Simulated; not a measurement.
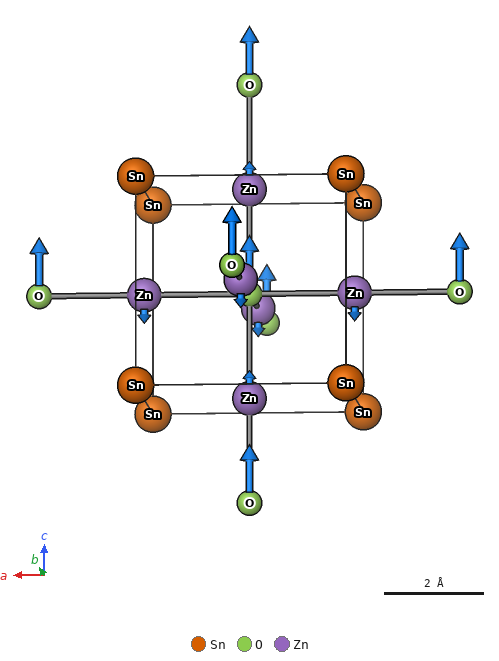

Phonons of a crystal of Zn$_{3}$SnO (a generated structure) at a fixed volume, space group Pm-3m (No. 221), at the zone centre. The optical levels lie at 131i (×3), 58i (×3), 97 (×3), 247 (×3) cm⁻¹. One mode is drawn. Displacements are drawn as blue arrows; their common scale and sign are arbitrary. Style: ball-and-stick. Shown: the cell of the calculation, from a free direction.

Theory: DFT PBE+D3(BJ), scalar-relativistic, plane waves, PAW. Set-up: plane-wave cutoff 420 eV; k-point mesh 8 × 8 × 8; occupations fermi dirac; smearing width 0.15 eV; no spin polarisation.

The frequencies depend somewhat on the k-mesh and the smearing.

### To which level does it belong?

The level at 131i cm⁻¹. This is the T₁u mode (triply degenerate; one member of the set is drawn), the lowest optical level, infrared-active by symmetry. The Sn atoms hardly move; the kinetic energy is shared as Zn 54 %, O 46 %. In this calculation the crystal has no gap, so free carriers would screen its infrared response. The frequency is imaginary, so the structure is unstable against this distortion. Freezing in the drawn pattern lowers the space group from Pm-3m to P4mm (No. 99).

Timing: the PBE+D3(BJ) phonon run behind this took 64 s of wall time on 2 threads of Intel Xeon Platinum 8488C (Sapphire Rapids), with a peak memory of 1.6 GiB. Command: `dft run input.yaml --threads 2 --pin off --max-ram 7168MiB --backend cpu --events-out ev --progress --plain --runs-dir out`. The host was shared, and the program was a development build.
